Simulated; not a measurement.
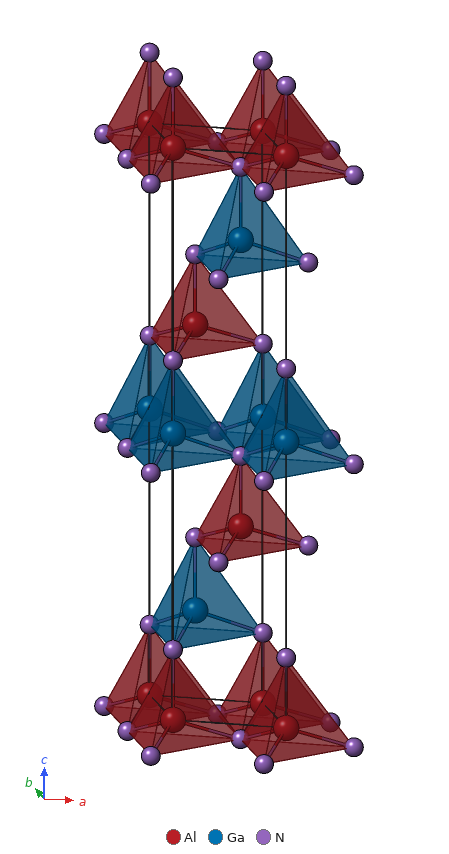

Shown here is a polyhedral view of the crystal, taken slightly off an axis. Lines trace the edges of the conventional unit cell. Some atoms of the next cells are drawn as well.

AlGaN2, space group R3m (No. 160), a = 3.14 Å, b = 3.14 Å, c = 15.36 Å, α = 90.00°, β = 90.00°, γ = 120.00°.

Computational set-up: G0W0 on r2SCAN, plane waves, PAW, plane waves to 500 eV, k-points about 0.39 Å⁻¹ apart, no spin polarisation.

> Classify it as metallic or gapped, with the value.

An insulator with a GW gap of 4.37 eV on the k-mesh; by the Kohn–Sham levels that the GW step starts from, with a gap of 3.21 eV, direct.

The starting point was a structure type filled with these elements by a generator (whether the compound takes this form wasn't checked). Earlier steps of the study may have refined or changed the cell and positions. It was the input of a calculation with the program.

The run behind this (4 atoms in its input) took 2.2 min on one NVIDIA H100 GPU, with 2 threads of AMD EPYC 7R13 (Zen 3). The host was shared with other jobs. The program was a development build.
